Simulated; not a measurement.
**Run report: NaCl, band-structure calculation**

NaCl (P6₃/mmc, 4 atoms in the cell), computed with DFT, PBE, plane waves, PAW, no spin polarisation.

The structure was built on a prototype by a generator. The geometry comes from this level: r2SCAN (a point of a series of strains). It belongs to a series of runs on one base structure; here: epitaxial_xy strain +4.0%. Figures and captions count atoms from 1; the log counts them from 0 in places.

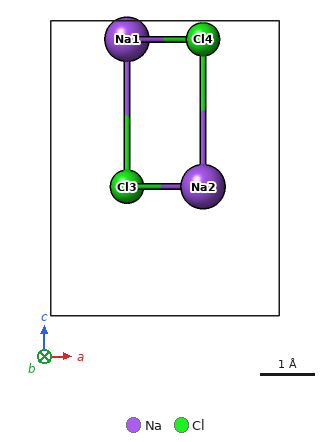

**Figure 1.** The structure (ball-and-stick view of the cell of the calculation, along the b axis; atoms are numbered from 1 in the order of the input). Near neighbours in the crystal (not all of them lie inside the picture): Na has 5 Cl at 2.75 to 2.83 Å; Cl has 5 Na at 2.75 to 2.83 Å.

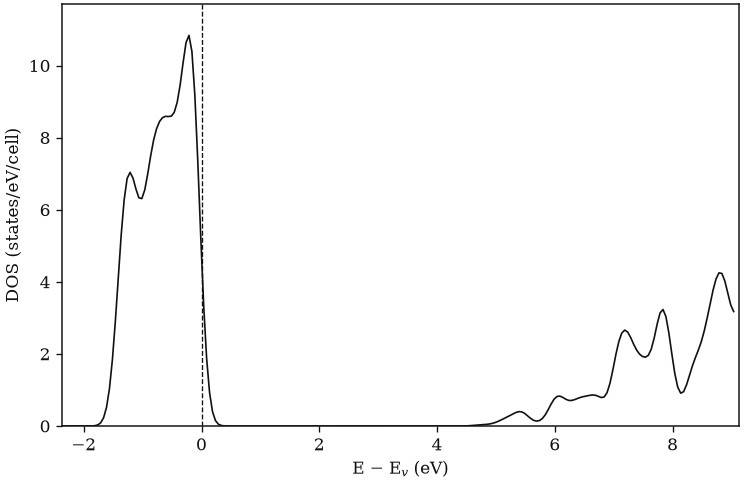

**Figure 2.** Density of states (the curve is built from the levels of the k mesh with Gaussians 0.3 eV wide, which also blur the band edges), with energies from the valence-band top. There is a gap of 4.76 eV on the k-point mesh. Small ripples come from the finite k-point mesh.

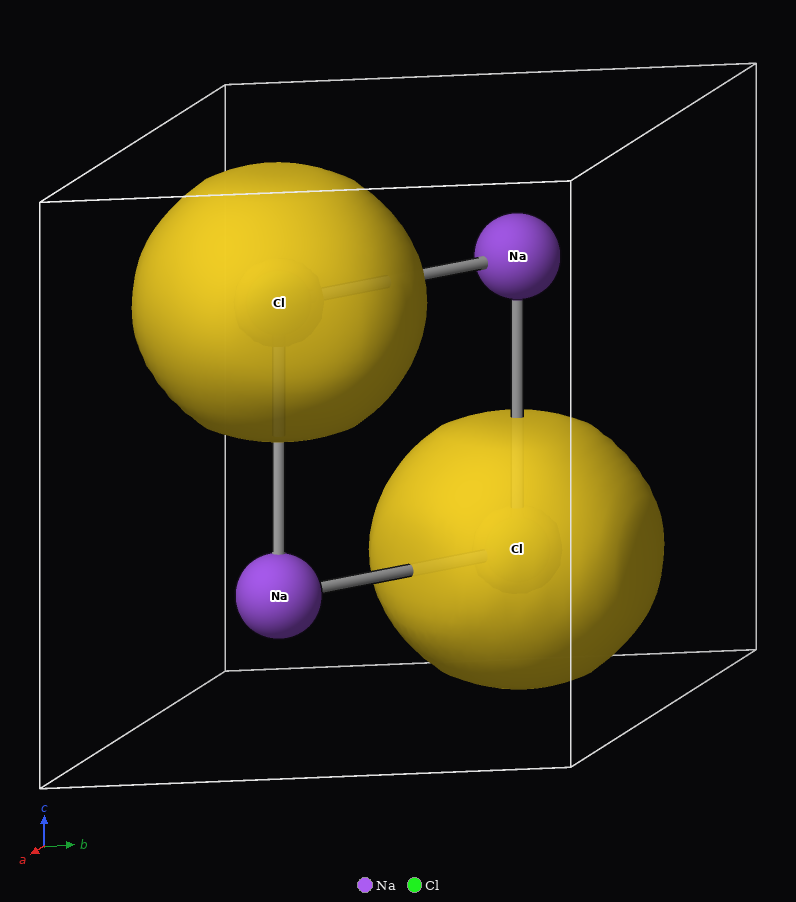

**Figure 3.** Isosurface of the ELF at 0.7 (yellow), seen slightly off an axis. Only the valence region is drawn (cores and ρ < 0.01 e/Å³ removed). Sticks mark near contacts. The outline is the cell set on symmetry axes. Values along some short contacts: Na–Cl (2.83 Å): the ELF is about 0.45 at the midpoint, as expected for ionic bonding with no shared pair. The fields are those of the smooth PAW valence density.

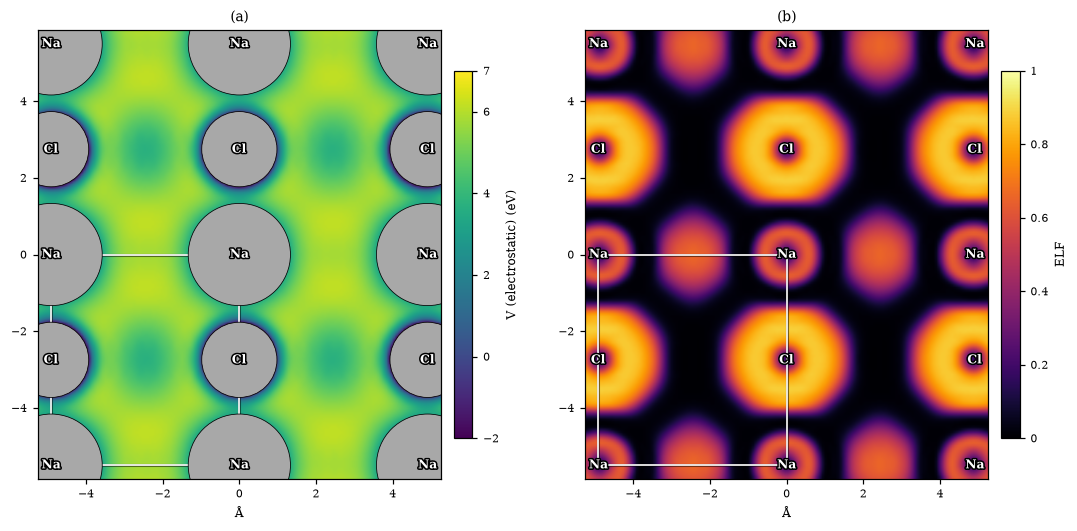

**Figure 4.** (a) electrostatic potential (local pseudopotential plus Hartree) felt by an electron; (b) ELF on the (010) plane of the conventional cell. Grey discs, where drawn, cover atomic cores. The section cuts through Na and Cl sites. The strong features right at Na lie inside the PAW spheres (semicore, d or f shells) and say nothing about bonding. Outside the cores the potential energy rises away from the atoms and is highest about 1.6 Å from the nearest atoms; outside the discs it spans about 7 eV, and its zero is arbitrary.

The input that produced these results follows, with the program's output.

### Input file
```yaml
crystal:
  lattice:
    - [4.9099183137, 0.0, 0.0]
    - [-2.4549591569, 4.2521139902, 0.0]
    - [0.0, 0.0, 5.4944639753]
  atoms:
    - { symbol: Na, position: [0.3333333333, 0.6666666667, -0.0625] }
    - { symbol: Na, position: [0.6666666667, 0.3333333333, 0.4375] }
    - { symbol: Cl, position: [0.3333333333, 0.6666666667, 0.4375] }
    - { symbol: Cl, position: [0.6666666667, 0.3333333333, 0.9375] }
kpoints:
  mp_grid: { grid: [6, 6, 6] }
  band_path:
    path:
      - [0.0, 0.0, 0.0]
      - [0.5, 0.0, 0.0]
      - [0.3333333333, 0.3333333333, 0.0]
      - [0.0, 0.0, 0.5]
      - [0.5, 0.0, 0.5]
      - [0.3333333333, 0.3333333333, 0.5]
    npoints: 1
hamiltonian:
  xc: pbe
scf:
  occupations: { method: fermi_dirac, width: 0.02 }
  n_extra_bands: 5
output:
  forces: true
  stress: true
  eigenvalues: true
  write_density: true
  write_potential: true
  elf: true
  volumetric_format: npy
```

Launched with:
```bash
dft run input.yaml --threads 2 --pin off --max-ram 2211MiB --backend cpu --events-out ev --progress --plain --runs-dir out
```

### The program's output
```
scf.n_extra_bands = 5 over 16 filled bands (N_el = 32.0): the run solves 21 bands
Engine: dft, x86_64-unknown-linux-gnu
Pseudopotentials: kind: paw
Pseudopotential: Na, paw, valence charge 9, recommended cutoff 420 eV (normal), Na.paw
Pseudopotential: Cl, paw, valence charge 7, recommended cutoff 420 eV (normal), Cl.paw
Functional definition: PBE
  parameter kappa = 0.804
  parameter beta = 0.06672455060314922
  exchange = pbe_x(kappa = kappa, mu = beta*pi^2/3)
  correlation = pbe_c(beta = beta)
Crystal: 4 atoms, lattice volume = 114.711 Å³
Basis set: ecut = 420 eV, 2257 PW (Γ), exchange–correlation on 72×72×80 points (8 copies of the dense FFT grid, shifted against one another)
Bands: 21, of which v1, the nominal top of the filled ones, is band 16 counted from 1 (15 counted from 0)
Symmetry: 24 space group operations
Space group: P63/mmc (ITA 194), of the structure as read, at distance tolerance 4.9e-5 Å
k-points: 28 of 216
Non-local potential: Na, projectors of the file, l = 0: 3, l = 1: 2, l = 2: 1
Non-local potential: Cl, projectors of the file, l = 0: 2, l = 1: 2, l = 2: 2
PAW form: soft (Blöchl's): semilocal exchange-correlation on the pseudo side does not see the compensation charge
PAW one-centre angular grid: Na, 110 points (default); XC on 64 Gauss nodes
PAW one-centre angular grid: Cl, 110 points (default); XC on 64 Gauss nodes
Initial density: superposition of atomic densities (neutral atoms: chi_scale 0, normalization atom), corrected by the library's trained network
Initial wavefunctions: pseudopotential atomic-orbital guess
Functional: x = pbe(κ = 0.804, μ = 0.2195149727645171), c = pbe(β = 0.06672455060314922)
SCF iter   1: F=—  HF=-5138.965518 eV  |F-HF|=—  |Δ(HF+E_count)|=         —  Δρ=5.78e-4  dr2=3.35e-4  ethr=1.77e-3  ⟨swp⟩=6.1  Hψ=2658  notcnv=0
preconditioner: auto → Resta (q_TF=auto, 2.205 Å⁻¹)  ε∞=1.9  [insulator: Δε(μ)=4.758 eV  Ē_g=19.461 eV  σ=0.020 eV  W_gap=1.00  n_scr=20 (ndim 8)  ℏωp=18.3 eV  f_vac=0.235  D(μ)=0.00/eV (n_scr^D=0)  ε∞_Penn≈1.9]
SCF iter   2: F=—  HF=-5138.963060 eV  |F-HF|=—  |Δ(HF+E_count)|=   2.46e-3  Δρ=3.59e-4  dr2=1.41e-4  ethr=1.05e-6  ⟨swp⟩=3.0  Hψ=1483  notcnv=0  defer=11
SCF iter   3: F=—  HF=-5138.963046 eV  |F-HF|=—  |Δ(HF+E_count)|=   1.43e-5  Δρ=2.00e-4  dr2=4.65e-5  ethr=4.42e-7  ⟨swp⟩=2.1  Hψ=765  notcnv=0  defer=11
SCF iter   4: F=—  HF=-5138.963656 eV  |F-HF|=—  |Δ(HF+E_count)|=   6.10e-4  Δρ=7.29e-5  dr2=8.45e-6  ethr=1.45e-7  ⟨swp⟩=2.5  Hψ=918  notcnv=0  defer=11
SCF iter   5: F=—  HF=-5138.963669 eV  |F-HF|=—  |Δ(HF+E_count)|=   1.28e-5  Δρ=9.85e-5  dr2=8.70e-6  ethr=2.64e-8  ⟨swp⟩=2.0  Hψ=752  notcnv=0  defer=11
SCF iter   6: F=—  HF=-5138.963667 eV  |F-HF|=—  |Δ(HF+E_count)|=   2.26e-6  Δρ=5.37e-5  dr2=2.72e-6  ethr=2.64e-8  ⟨swp⟩=2.0  Hψ=741  notcnv=0  defer=11
SCF iter   7: F=-5138.963666 eV  HF=-5138.963666 eV  |F-HF|=3.56e-8  |Δ(HF+E_count)|=   8.95e-7  Δρ=7.87e-6  dr2=5.01e-8  ethr=3.13e-10  ⟨swp⟩=9.2  Hψ=3918  notcnv=0
SCF 1 converged in 7 iterations: F = -5138.963666 eV  dr2 = 5.01e-8
  greatest PAW one-centre occupation: 0.999 electrons in one spin orbital (limit 2), on the Na atom at site 1 (counted from 0), in its partial waves of l = 0
NSCF: frozen V_eff on 6 k-points
SCF converged after 7 iterations
Free energy (F): -5138.963666 eV
Harris-Foulkes:  -5138.963666 eV  (|F-HF|=3.56e-8)
Internal energy: -5138.963666 eV  (E = F + TS)
E sigma→0 (E₀):  -5138.963666 eV
Fermi energy:    1.786262 eV
--- Per-component energies (eV) ---
  E_band       = -522.978452
  E_kinetic    = 565.211257
  E_local      = -3498.160554  (includes V_loc(G=0)·N_el)
  E_nonlocal   = 287.051289
  E_hartree    = 1271.282630
  E_xc         = -293.677526
  E_vxc        = -346.050936  (∫ρ·V_xc dr)
  E_paw        = -1845.073931  (= ΣΔE_a)
  E_vpaw       = -73.587005  (= ΣTr[D̂ρ^β])
  E_aug_tail   = 0.000131  (compensation charges beyond the density's cutoff)
  E_ewald      = -1625.596962
  E_smearing   = -0.000000  (= −TS)
  E_closure    = 0.000000  (closes the sum)
  Σ components = -5138.963666   (vs F -5138.963666, Δ=0.00e0)
--- Forces (eV/Å), atoms counted from 1 ---
  atom   1  Na    -0.00000000    -0.00000000     0.00000000
  atom   2  Na     0.00000000     0.00000000     0.00000000
  atom   3  Cl    -0.00000000    -0.00000000     0.00000000
  atom   4  Cl     0.00000000     0.00000000     0.00000000
  max |Σ_I F_I| component: 6.94e-18 eV/Å
--- Stress (GPa, compression-positive) ---
       -0.716800       0.000000       0.000000
        0.000000      -0.716800       0.000000
        0.000000       0.000000       0.848874
  P = ⅓ Tr σ = -0.1949 GPa (-1.949 kbar)
--- Band table (eV; the first three rows and the last of 28) ---
  k-point 0: bands = ["-49.6033", "-49.6024", "-21.5293", "-21.5293", "-21.5222", "-21.5222", "-21.5205", "-21.5043", "-13.0008", "-12.6806", "-1.8861", "-1.2934", "-1.2934", "-0.8056", "-0.8056", "-0.6001", "4.1558", "7.0021", "8.9516", "8.9516", "10.1415"]
  k-point 1: bands = ["-49.6032", "-49.6024", "-21.5288", "-21.5288", "-21.5227", "-21.5227", "-21.5202", "-21.5062", "-12.9749", "-12.6971", "-1.8533", "-1.2624", "-1.2624", "-0.8399", "-0.8399", "-0.7643", "4.4263", "6.9952", "8.7744", "8.7744", "9.9500"]
  k-point 2: bands = ["-49.6031", "-49.6026", "-21.5275", "-21.5275", "-21.5240", "-21.5240", "-21.5187", "-21.5107", "-12.9069", "-12.7460", "-1.7322", "-1.1766", "-1.1766", "-1.1278", "-0.9327", "-0.9327", "5.1058", "6.6954", "8.6589", "8.6589", "9.2883"]
  k-point 27: bands = ["-49.6028", "-49.6028", "-21.5350", "-21.5350", "-21.5269", "-21.5269", "-21.5096", "-21.5096", "-12.7798", "-12.7798", "-1.9904", "-1.9904", "-1.3151", "-1.3151", "-0.6556", "-0.6556", "7.4180", "7.4180", "8.0863", "8.0863", "9.2022"]
```

### File rho_z.tsv
```
# z_ang	rho[e/angstrom^3]
# format = dft-planar-average/11
# lattice	4.909918314	0.000000000	0.000000000
# lattice	-2.454959157	4.252113990	0.000000000
# lattice	0.000000000	0.000000000	5.494463975
# sites	4
# site	11	-0.000000000	2.834742660	-0.343403998
# site	11	2.454959157	1.417371330	2.403827989
# site	17	-0.000000000	2.834742660	2.403827989
# site	17	2.454959157	1.417371330	5.151059977
0.000000	4.820147e-1
0.137362	3.160692e-1
0.274723	2.005679e-1
0.412085	1.332266e-1
0.549446	9.131680e-2
0.686808	6.466249e-2
0.824170	4.924180e-2
0.961531	4.218420e-2
1.098893	4.218420e-2
1.236254	4.924180e-2
1.373616	6.466249e-2
1.510978	9.131680e-2
1.648339	1.332266e-1
1.785701	2.005679e-1
1.923062	3.160692e-1
2.060424	4.820147e-1
2.197786	6.518422e-1
2.335147	7.584968e-1
2.472509	7.584968e-1
2.609870	6.518422e-1
2.747232	4.820147e-1
2.884594	3.160692e-1
3.021955	2.005679e-1
3.159317	1.332266e-1
3.296678	9.131680e-2
3.434040	6.466249e-2
3.571402	4.924180e-2
3.708763	4.218420e-2
3.846125	4.218420e-2
3.983486	4.924180e-2
4.120848	6.466249e-2
4.258210	9.131680e-2
4.395571	1.332266e-1
4.532933	2.005679e-1
4.670294	3.160692e-1
4.807656	4.820147e-1
4.945018	6.518422e-1
5.082379	7.584968e-1
5.219741	7.584968e-1
5.357102	6.518422e-1
```

### Summary

- outcome: converged
- space group (tolerance 0.01 Å): P6₃/mmc (194)
- electrons treated: 32
- free energy: −5138.9637 eV
- Fermi energy: 1.786 eV
- gap on the k-point mesh: 4.76 eV
- pressure: −0.19 GPa
- largest force (length of the vector): under 0.001 eV/Å
- hardware: 2 threads of an x86-64 CPU, shared host
- wall time: 10 s (CPU time 11 s)
- peak memory: 0.4 GiB
